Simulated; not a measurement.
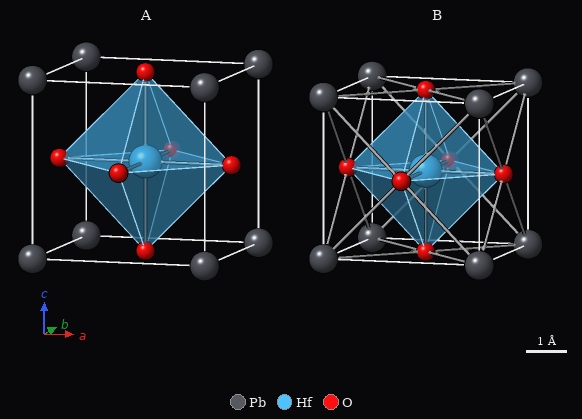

Two geometries of solid HfPbO$_{3}$ (built on the cubic perovskite type), drawn at one scale. One is the start of a relaxation, the other its converged end. A polyhedral model of the cell of the calculation, seen slightly off an axis.

The calculation used DFT, PBE, plane waves, PAW. (plane-wave cutoff 420 eV; k-point mesh 6 × 6 × 6; occupations fermi dirac; smearing width 0.02 eV; no spin polarisation; cell and atoms relaxed; force threshold 0.005 eV/Å)

Which of the two is the end point?

Answer. Structure B is the relaxed one. The atoms keep their places relative to the cell (all moves are under 0.005 Å). The drawn cell changes as follows: a = b = c 4.603 → 4.166 Å (−9.5 %); the volume changes by −25.9 %. Near-neighbour distances that change, for instance: O–Pb 3.255 → 2.946 Å, Hf–O 2.301 → 2.083 Å. The space group stays Pm-3m (No. 221). Over 5 accepted moves (7 points after the start) the energy falls by 516 meV per atom. All forces vanish by symmetry, so only the cell relaxes. The pressure goes from −25.03 to 0.00 GPa. The SCF was repeated twice at an unchanged geometry on a basis and grid sized afresh for the cell, which shifted the energy by 3.9 meV per atom at most. The run took 9.2 s on 2 threads of AMD EPYC 7R13 Processor (Zen 3), on a shared host, peak memory 0.64 GiB.
